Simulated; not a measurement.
**Geometry relaxation, with input and output: AlN**

- system: AlN (16 atoms in the cell)
- method: DFT PBE, scalar-relativistic, plane waves, PAW, no spin polarisation

The structure was made by a generator, so it may or may not be a known phase.

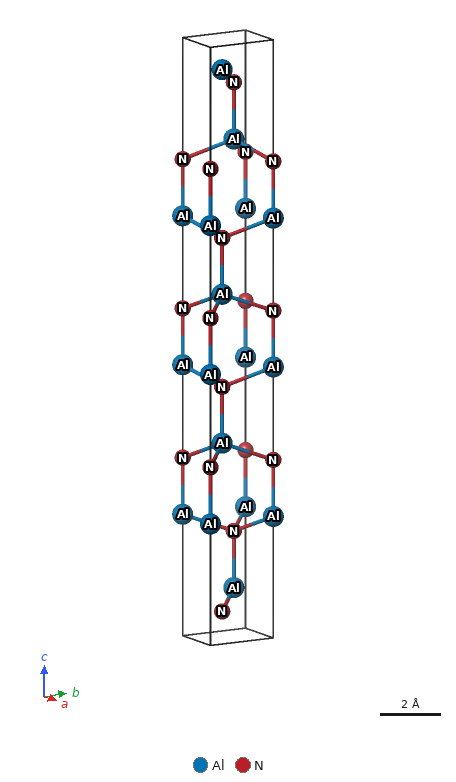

**Figure 1.** The structure as given in the input (ball-and-stick view of the cell of the calculation, seen slightly off an axis). An atom can appear more than once, as a periodic image. Near neighbours in the periodic cell (some may lie outside the picture): Al has 4 N at 1.90 to 1.92 Å; N has 4 Al at 1.90 to 1.92 Å.

Summary:

| quantity | value |
| --- | --- |
| outcome | converged |
| space group (tolerance 0.01 Å) | P3m1 (156) |
| electrons treated | 64 |
| free energy | −7393.8495 eV |
| Fermi energy | 8.725 eV |
| gap on the k-point mesh | 3.80 eV |
| pressure | 0.04 GPa |
| final volume | 170.55 Å³ |
| largest force (length of the vector) at the end | 0.005 eV/Å |
| final cell | a = 3.121 Å, b = 3.121 Å, c = 20.223 Å, α = 90.00°, β = 90.00°, γ = 120.00° |
| hardware | 4 threads of Intel Xeon (Granite Rapids), 192 GiB of memory available, shared host |
| wall time | 8.3 s (CPU time 32 s) |
| peak memory | 0.7 GiB |

The input:
```yaml
crystal:
  lattice:
    - [3.1205481, 0.0, 0.0]
    - [-1.5602741, 2.7024739, 0.0]
    - [0.0, 0.0, 20.2232733]
  atoms:
    - { symbol: Al, position: [0.3333333, 0.6666667, 0.827538] }
    - { symbol: Al, position: [0.0, 0.0, 0.701994] }
    - { symbol: Al, position: [0.6666667, 0.3333333, 0.328543] }
    - { symbol: Al, position: [0.6666667, 0.3333333, 0.577495] }
    - { symbol: Al, position: [0.0, 0.0, 0.453001] }
    - { symbol: Al, position: [0.3333333, 0.6666667, 0.077497] }
    - { symbol: Al, position: [0.0, 0.0, 0.203045] }
    - { symbol: Al, position: [0.6666667, 0.3333333, 0.953033] }
    - { symbol: "N", position: [0.6666667, 0.3333333, 0.047229] }
    - { symbol: "N", position: [0.6666667, 0.3333333, 0.671697] }
    - { symbol: "N", position: [0.3333333, 0.6666667, 0.922257] }
    - { symbol: "N", position: [0.0, 0.0, 0.297769] }
    - { symbol: "N", position: [0.0, 0.0, 0.796732] }
    - { symbol: "N", position: [0.0, 0.0, 0.547198] }
    - { symbol: "N", position: [0.3333333, 0.6666667, 0.172244] }
    - { symbol: "N", position: [0.6666667, 0.3333333, 0.422729] }
basis:
  ecutwfc: 420
kpoints:
  mp_grid: { grid: [12, 12, 2] }
hamiltonian:
  xc: pbe
scf:
  occupations: { method: gaussian, width: 0.02 }
output:
  forces: true
  stress: true
  eigenvalues: true
  write_density: true
  write_potential: true
  elf: true
  volumetric_format: npy
relax:
  adjacent_minimum: "off"
  f_tol: 0.01
  max_steps: 80
  cell: { stress_tol: 0.05 }
```

Command:
```bash
dft run input.yaml --threads 4 --pin off --max-ram 8192MiB --backend cpu --events-out ev --progress --plain --runs-dir out
```

Output:
```
Engine: dft, x86_64-unknown-linux-gnu
Pseudopotentials: kind: paw
Pseudopotential: Al, paw, valence charge 3, recommended cutoff 420 eV (normal), Al.paw
Pseudopotential: N, paw, valence charge 5, recommended cutoff 420 eV (normal), N.paw
Functional definition: PBE
  parameter kappa = 0.804
  parameter beta = 0.06672455060314922
  exchange = pbe_x(kappa = kappa, mu = beta*pi^2/3)
  correlation = pbe_c(beta = beta)
Crystal: 16 atoms, lattice volume = 170.547 Å³
Basis set: ecut = 420 eV, 3307 PW (Γ), exchange–correlation on 48×48×288 points (8 copies of the dense FFT grid, shifted against one another)
Bands: 48, of which v1, the nominal top of the filled ones, is band 32 counted from 1 (31 counted from 0)
Symmetry: 6 space group operations
Space group: P3m1 (ITA 156), of the structure as read, at distance tolerance 5.5e-5 Å
k-points: 38 of 288 (time reversal used)
Non-local potential: Al, projectors of the file, l = 0: 2, l = 1: 2, l = 2: 1
Non-local potential: N, projectors of the file, l = 0: 2, l = 1: 2, l = 2: 1
PAW form: soft (Blöchl's): semilocal exchange-correlation on the pseudo side does not see the compensation charge
PAW one-centre angular grid: Al, 110 points (default); XC on 64 Gauss nodes
PAW one-centre angular grid: N, 110 points (default); XC on 64 Gauss nodes
Initial density: superposition of atomic densities (neutral atoms: chi_scale 0, normalization atom), corrected by the library's trained network
Initial wavefunctions: pseudopotential atomic-orbital guess
Functional: x = pbe(κ = 0.804, μ = 0.2195149727645171), c = pbe(β = 0.06672455060314922)
SCF iter   1: F=—  HF=-7393.850557 eV  |F-HF|=—  |Δ(HF+E_count)|=         —  Δρ=9.44e-4  dr2=6.22e-3  ethr=1.77e-3  ⟨swp⟩=6.9  Hψ=8867  notcnv=0  defer=131
preconditioner: auto → none  [insulator: Δε(μ)=3.832 eV  Ē_g=13.000 eV  σ=0.020 eV  W_gap=1.00  n_scr=14 (ndim 8)  ℏωp=22.7 eV  f_vac=0.000  D(μ)=0.00/eV (n_scr^D=0)  ε∞_Penn≈4.1]
SCF iter   2: F=—  HF=-7393.849761 eV  |F-HF|=—  |Δ(HF+E_count)|=   7.96e-4  Δρ=5.34e-4  dr2=2.03e-3  ethr=9.71e-6  ⟨swp⟩=2.3  Hψ=3227  notcnv=0  defer=321
SCF iter   3: F=—  HF=-7393.849703 eV  |F-HF|=—  |Δ(HF+E_count)|=   5.79e-5  Δρ=2.10e-4  dr2=4.82e-4  ethr=3.17e-6  ⟨swp⟩=2.7  Hψ=2362  notcnv=0  defer=321
SCF iter   4: F=—  HF=-7393.849609 eV  |F-HF|=—  |Δ(HF+E_count)|=   9.47e-5  Δρ=9.71e-5  dr2=7.13e-5  ethr=7.52e-7  ⟨swp⟩=2.3  Hψ=2174  notcnv=0  defer=321
SCF iter   5: F=—  HF=-7393.849529 eV  |F-HF|=—  |Δ(HF+E_count)|=   7.96e-5  Δρ=3.67e-5  dr2=4.86e-6  ethr=1.11e-7  ⟨swp⟩=2.3  Hψ=2303  notcnv=0  defer=331
SCF iter   6: F=—  HF=-7393.849528 eV  |F-HF|=—  |Δ(HF+E_count)|=   5.26e-7  Δρ=1.19e-5  dr2=3.51e-7  ethr=7.60e-9  ⟨swp⟩=2.1  Hψ=2388  notcnv=0  defer=339
SCF iter   7: F=-7393.849528 eV  HF=-7393.849528 eV  |F-HF|=2.16e-8  |Δ(HF+E_count)|=   4.20e-8  Δρ=4.28e-6  dr2=3.61e-8  ethr=1.56e-10  ⟨swp⟩=18.2  Hψ=13355  notcnv=0
SCF 1 converged in 7 iterations: F = -7393.849528 eV  dr2 = 3.61e-8
  greatest PAW one-centre occupation: 0.787 electrons in one spin orbital (limit 2), on the N atom at site 15 (counted from 0), in its partial waves of l = 0
relax step   1: F+E_penalty+E_count = -7393.84952840 eV  Δ(F+E_penalty+E_count) = +0.000e0 eV  max|allowed force component| = 4.915e-3 eV/Å  Δτ_max = 0.0000 Å  P = +0.036 GPa  Ω = 170.547 Å³  (7 SCF iters, dr2 threshold 1.00e-7 eV, accepted)
Initial density: handed on by an earlier stage of this run
Initial wavefunctions: pseudopotential atomic-orbital guess (no wavefunctions were taken with the density)
iter 1 solved again at ethr=2.60e-8 eV; its pass at ethr=3.10e-3 eV (dr2=1.66e-5 eV) is discarded
SCF iter   1: F=—  HF=-7393.849594 eV  |F-HF|=—  |Δ(HF+E_count)|=         —  Δρ=1.10e-5  dr2=1.41e-7  ethr=2.60e-8  ⟨swp⟩=6.1  Hψ=14540  notcnv=0  defer=1
preconditioner: auto → none  [insulator: Δε(μ)=3.797 eV  Ē_g=13.000 eV  σ=0.020 eV  W_gap=1.00  n_scr=14 (ndim 8)  ℏωp=22.7 eV  f_vac=0.000  D(μ)=0.00/eV (n_scr^D=0)  ε∞_Penn≈4.1]
SCF iter   2: F=—  HF=-7393.849528 eV  |F-HF|=—  |Δ(HF+E_count)|=   6.59e-5  Δρ=6.44e-6  dr2=4.72e-8  ethr=2.20e-10  ⟨swp⟩=3.2  Hψ=3792  notcnv=0
SCF iter   3: F=—  HF=-7393.849528 eV  |F-HF|=—  |Δ(HF+E_count)|=   3.84e-9  Δρ=3.97e-6  dr2=1.53e-8  ethr=7.38e-11  ⟨swp⟩=1.0  Hψ=1808  notcnv=0
SCF iter   4: F=—  HF=-7393.849528 eV  |F-HF|=—  |Δ(HF+E_count)|=   1.92e-9  Δρ=9.20e-7  dr2=1.56e-9  ethr=2.40e-11  ⟨swp⟩=2.2  Hψ=2988  notcnv=0
SCF iter   5: F=—  HF=-7393.849528 eV  |F-HF|=—  |Δ(HF+E_count)|=  2.48e-10  Δρ=4.90e-7  dr2=2.85e-10  ethr=2.44e-12  ⟨swp⟩=2.0  Hψ=2679  notcnv=0
SCF iter   6: F=-7393.849528 eV  HF=-7393.849528 eV  |F-HF|=2.36e-11  |Δ(HF+E_count)|=  4.91e-11  Δρ=6.23e-8  dr2=2.23e-11  ethr=1.00e-12  ⟨swp⟩=7.7  Hψ=8026  notcnv=0
SCF 2 converged in 6 iterations: F = -7393.849528 eV  dr2 = 2.23e-11
relax step   2: F+E_penalty+E_count = -7393.84952842 eV  Δ(F+E_penalty+E_count) = -1.775e-8 eV  max|allowed force component| = 4.947e-3 eV/Å  Δτ_max = 0.0000 Å  P = +0.036 GPa  Ω = 170.547 Å³  stress off target by 4.38e-2 GPa  SCF on the basis re-selected at this cell (its energy is not comparable with the rows above)  (6 SCF iters)
```

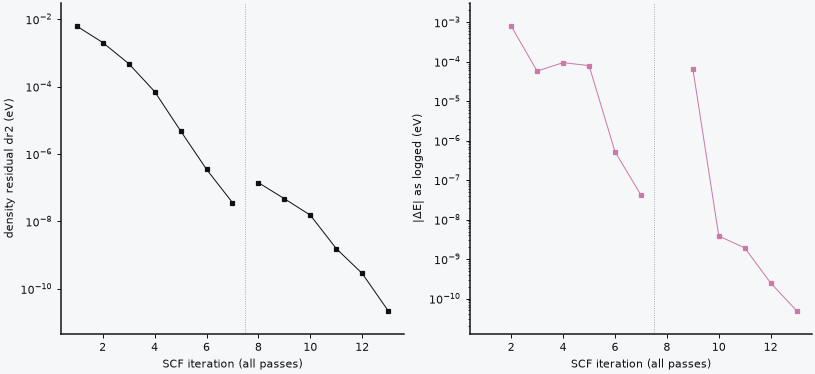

**Figure 2.** Convergence of the self-consistent field: density residual dr2 and size of the energy change against the SCF iteration. The dotted lines part the SCF passes of the relaxation: geometry steps, rejected trials and re-solves on a re-selected basis. The passes take 7 and 6 iterations.

```
basis re-selected at this cell: Δ(F+E_penalty+E_count) = -1.775e-8 eV, ΔP = -0.000 GPa vs the last step (what re-selecting the basis moved, of the pressure what is left beyond the Pulay correction that the steps carried, after the strain that the cell walked since its last selection, with what the two solves' SCF thresholds leave and, on support functions, any second-order correction that the steps lacked; it is no measure of the basis error at this ecutwfc). This SCF's stress stands 4.38e-2 GPa from its target on what of the cell is left free (relax.cell.stress_tol is 5.00e-2 GPa) and its largest allowed force component is 4.95e-3 eV/Å (relax.f_tol is 1.00e-2 eV/Å): within both
SCF converged after 6 iterations
Free energy (F): -7393.849528 eV
Harris-Foulkes:  -7393.849528 eV  (|F-HF|=2.36e-11)
Internal energy: -7393.849528 eV  (E = F + TS)
E sigma→0 (E₀):  -7393.849528 eV
Fermi energy:    8.724537 eV
--- Per-component energies (eV) ---
  E_band       = 110.573479
  E_kinetic    = 1268.383641
  E_local      = -1803.321737  (includes V_loc(G=0)·N_el)
  E_nonlocal   = 442.260158
  E_hartree    = 624.680168
  E_xc         = -812.656710
  E_vxc        = -861.053046  (∫ρ·V_xc dr)
  E_paw        = -4760.280118  (= ΣΔE_a)
  E_vpaw       = -185.056689  (= ΣTr[D̂ρ^β])
  E_aug_tail   = 0.000779  (compensation charges beyond the density's cutoff)
  E_ewald      = -2352.915711
  E_smearing   = -0.000000  (= −TS)
  E_closure    = 0.000000  (closes the sum)
  Σ components = -7393.849528   (vs F -7393.849528, Δ=0.00e0)
--- Forces (eV/Å), atoms counted from 1 ---
  atom   1  Al    -0.00000000     0.00000000     0.00172397
  atom   2  Al     0.00000000     0.00000000    -0.00169823
  atom   3  Al     0.00000000     0.00000000     0.00339996
  atom   4  Al    -0.00000000    -0.00000000     0.00096830
  atom   5  Al     0.00000000     0.00000000     0.00095576
  atom   6  Al     0.00000000    -0.00000000     0.00110468
  atom   7  Al     0.00000000    -0.00000000     0.00313757
  atom   8  Al    -0.00000000     0.00000000     0.00494129
  atom   9  N      0.00000000     0.00000000    -0.00494995
  atom  10  N      0.00000000    -0.00000000    -0.00037511
  atom  11  N     -0.00000000     0.00000000    -0.00151034
  atom  12  N      0.00000000     0.00000000    -0.00197242
  atom  13  N      0.00000000    -0.00000000     0.00029339
  atom  14  N     -0.00000000     0.00000000    -0.00093666
  atom  15  N      0.00000000    -0.00000000    -0.00215696
  atom  16  N      0.00000000    -0.00000000    -0.00297355
  max |Σ_I F_I| component: 4.83e-5 eV/Å
--- Stress (GPa, compression-positive) ---
        0.043843       0.000000       0.000000
        0.000000       0.043843       0.000000
        0.000000       0.000000       0.019032
  P = ⅓ Tr σ = 0.0356 GPa (0.356 kbar)
--- Band table (eV; the first three rows and the last of 38) ---
  k-point 0: bands = ["-8.1391", "-7.9143", "-7.8446", "-7.2690", "-7.2663", "-6.5232", "-6.4684", "-6.0777", "0.9987", "1.7332", "1.8087", "3.5653", "3.5668", "5.5951", "5.6679", "6.1099", "6.1099", "6.2367", "6.2367", "6.2900", "6.2900", "6.4451", "6.4451", "6.4597", "6.4597", "6.6150", "6.6150", "6.6657", "6.6657", "6.7798", "6.7798", "6.8264", "10.8141", "11.7230", "11.8485", "13.0852", "13.1016", "13.5107", "13.6955", "13.8174", "16.5953", "16.7437", "17.0780", "17.3058", "17.3788", "17.7721", "17.7721", "17.9397"]
  k-point 1: bands = ["-8.1193", "-8.0098", "-7.6309", "-7.5949", "-6.8822", "-6.8714", "-6.2474", "-6.1467", "1.1500", "1.2614", "2.5721", "2.6066", "4.5981", "4.6268", "6.1104", "6.1104", "6.2264", "6.2264", "6.3181", "6.3181", "6.3844", "6.3844", "6.4156", "6.5241", "6.5369", "6.5369", "6.5635", "6.5635", "6.6845", "6.6845", "6.7777", "6.7777", "11.0515", "11.1822", "12.4698", "12.5396", "13.3818", "13.4977", "13.6694", "13.8131", "16.6084", "16.7345", "17.0364", "17.1812", "17.7639", "17.7639", "17.7970", "17.9221"]
  k-point 2: bands = ["-8.0520", "-7.8295", "-7.7599", "-7.1932", "-7.1904", "-6.4625", "-6.4074", "-6.0267", "1.1034", "1.8080", "1.8838", "3.5517", "3.5536", "5.3865", "5.4446", "5.7288", "5.8757", "5.9347", "5.9970", "6.1273", "6.1551", "6.1853", "6.1939", "6.2990", "6.3752", "6.3852", "6.4809", "6.5496", "6.5852", "6.6364", "6.7643", "6.7957", "11.2487", "12.0110", "12.1290", "13.2998", "13.3175", "13.8364", "14.0182", "14.1480", "15.9284", "16.0679", "16.6620", "16.9200", "17.0518", "17.5417", "18.0030", "18.0268"]
  k-point 37: bands = ["-5.8003", "-5.7859", "-5.6824", "-5.6608", "-5.6552", "-5.6460", "-5.5368", "-5.5205", "2.1307", "2.1369", "2.2582", "2.3069", "2.3920", "2.4556", "2.6177", "2.6494", "2.7609", "2.9623", "3.1732", "3.4374", "3.6213", "3.7045", "3.8226", "4.1681", "4.9391", "5.0705", "5.0906", "5.3713", "5.3785", "5.7570", "5.8656", "5.9409", "12.2461", "12.5173", "12.7925", "13.0629", "13.0732", "14.2303", "14.2510", "14.9865", "14.9866", "15.3499", "15.3658", "15.8049", "16.7004", "16.8173", "16.9736", "16.9787"]
--- Relaxed structure (1 steps of the walk, 1 accepted, 1 SCFs on fresh bases) ---
  F+E_penalty+E_count = -7393.84952842 eV   max|allowed force component| = 4.947e-3 eV/Å   (the final SCF, on the basis selected at the relaxed cell)
  cell:  # Å, volume = 170.5469 Å³
    - [3.1205480836429382, 2.886751333551365e-8, 0.0]
    - [-1.5602740668214692, 2.702473899731875, 0.0]
    - [0.0, 0.0, 20.2232733]
  atoms:
    - { symbol: Al, position: [0.3333333333333333, 0.6666666666666666, 0.8275380000000001] }
    - { symbol: Al, position: [-3.122502256758253e-17, 3.7007434429898756e-17, 0.7019940000000001] }
    - { symbol: Al, position: [0.6666666666666667, 0.3333333333333334, 0.328543] }
    - { symbol: Al, position: [0.6666666666666667, 0.3333333333333334, 0.577495] }
    - { symbol: Al, position: [-3.122502256758253e-17, 3.7007434429898756e-17, 0.453001] }
    - { symbol: Al, position: [0.3333333333333333, 0.6666666666666666, 0.077497] }
    - { symbol: Al, position: [-3.122502256758253e-17, 3.7007434429898756e-17, 0.203045] }
    - { symbol: Al, position: [0.6666666666666667, 0.3333333333333334, 0.953033] }
    - { symbol: N, position: [0.6666666666666667, 0.3333333333333334, 0.047229] }
    - { symbol: N, position: [0.6666666666666667, 0.3333333333333334, 0.671697] }
    - { symbol: N, position: [0.3333333333333333, 0.6666666666666666, 0.9222570000000001] }
    - { symbol: N, position: [-3.122502256758253e-17, 3.7007434429898756e-17, 0.29776900000000006] }
    - { symbol: N, position: [-3.122502256758253e-17, 3.7007434429898756e-17, 0.7967320000000001] }
    - { symbol: N, position: [-3.122502256758253e-17, 3.7007434429898756e-17, 0.547198] }
    - { symbol: N, position: [0.3333333333333333, 0.6666666666666666, 0.172244] }
    - { symbol: N, position: [0.6666666666666667, 0.3333333333333334, 0.4227290000000001] }
```

Trajectory as extended XYZ (Å, eV, eV/Å), 2 frames, from step=1 to step=2:
```
16
Lattice="3.1205 0.0000 0.0000 -1.5603 2.7025 0.0000 0.0000 0.0000 20.2233" Properties=species:S:1:pos:R:3:forces:R:3 step=1 energy=-7393.84953 pressure_GPa=0.04
Al    0.0000    1.8016   16.7355    0.0000   0.0000   0.0017
Al    0.0000    0.0000   14.1966    0.0000   0.0000  -0.0017
Al    1.5603    0.9008    6.6442    0.0000   0.0000   0.0035
Al    1.5603    0.9008   11.6788    0.0000   0.0000   0.0009
Al    0.0000    0.0000    9.1612    0.0000   0.0000   0.0010
Al    0.0000    1.8016    1.5672    0.0000   0.0000   0.0011
Al    0.0000    0.0000    4.1062    0.0000   0.0000   0.0031
Al    1.5603    0.9008   19.2734    0.0000   0.0000   0.0049
N     1.5603    0.9008    0.9551    0.0000   0.0000  -0.0049
N     1.5603    0.9008   13.5839    0.0000   0.0000  -0.0003
N     0.0000    1.8016   18.6511    0.0000   0.0000  -0.0014
N     0.0000    0.0000    6.0219    0.0000   0.0000  -0.0019
N     0.0000    0.0000   16.1125    0.0000   0.0000   0.0002
N     0.0000    0.0000   11.0661    0.0000   0.0000  -0.0009
N     0.0000    1.8016    3.4833    0.0000   0.0000  -0.0022
N     1.5603    0.9008    8.5490    0.0000   0.0000  -0.0031
16
Lattice="3.1205 0.0000 0.0000 -1.5603 2.7025 0.0000 0.0000 0.0000 20.2233" Properties=species:S:1:pos:R:3:forces:R:3 step=2 energy=-7393.84953 pressure_GPa=0.04
Al    0.0000    1.8016   16.7355    0.0000   0.0000   0.0017
Al    0.0000    0.0000   14.1966    0.0000   0.0000  -0.0017
Al    1.5603    0.9008    6.6442    0.0000   0.0000   0.0034
Al    1.5603    0.9008   11.6788    0.0000   0.0000   0.0010
Al    0.0000    0.0000    9.1612    0.0000   0.0000   0.0010
Al    0.0000    1.8016    1.5672    0.0000   0.0000   0.0011
Al    0.0000    0.0000    4.1062    0.0000   0.0000   0.0031
Al    1.5603    0.9008   19.2734    0.0000   0.0000   0.0049
N     1.5603    0.9008    0.9551    0.0000   0.0000  -0.0050
N     1.5603    0.9008   13.5839    0.0000   0.0000  -0.0004
N     0.0000    1.8016   18.6511    0.0000   0.0000  -0.0015
N     0.0000    0.0000    6.0219    0.0000   0.0000  -0.0020
N     0.0000    0.0000   16.1125    0.0000   0.0000   0.0003
N     0.0000    0.0000   11.0661    0.0000   0.0000  -0.0009
N     0.0000    1.8016    3.4833    0.0000   0.0000  -0.0022
N     1.5603    0.9008    8.5490    0.0000   0.0000  -0.0030
```

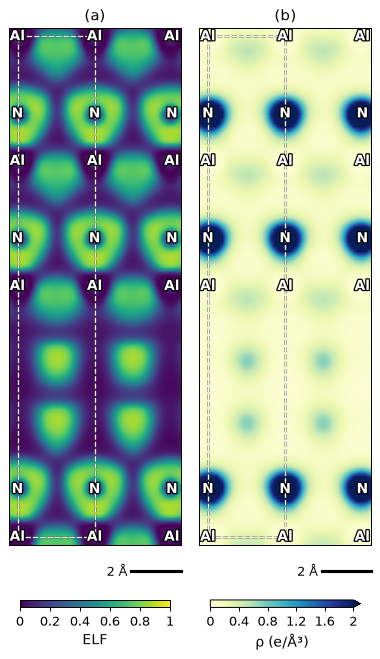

**Figure 3.** (a) ELF; (b) valence electron density on the (010) plane of the conventional cell. Atoms in the plane: Al and N. Al–N (1.92 Å): ρ is about 0.66 e/Å³ halfway; the ELF is about 0.90 at the midpoint. Away from the nuclei the density in this plane falls to 0.04 e/Å³ at its lowest. The fields are those of the smooth PAW valence density.

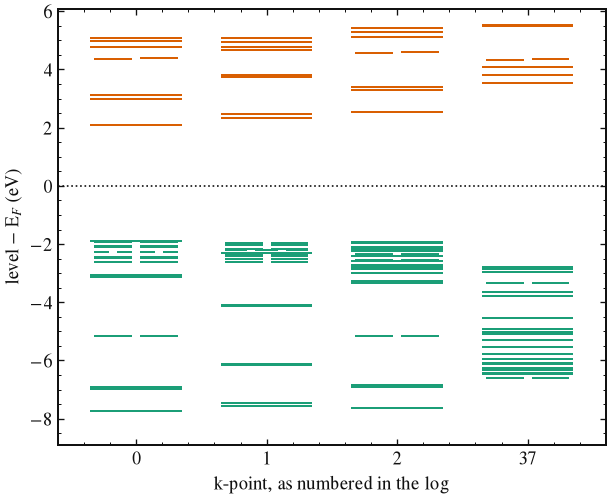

**Figure 4.** Kohn–Sham levels near the Fermi level (dotted) at the few k-points that the log prints; levels within 0.02 eV of each other stand side by side. Among these points the highest filled and lowest empty levels are 3.99 eV apart; the gap on the full mesh, 3.80 eV, has an edge at a point that isn't printed.
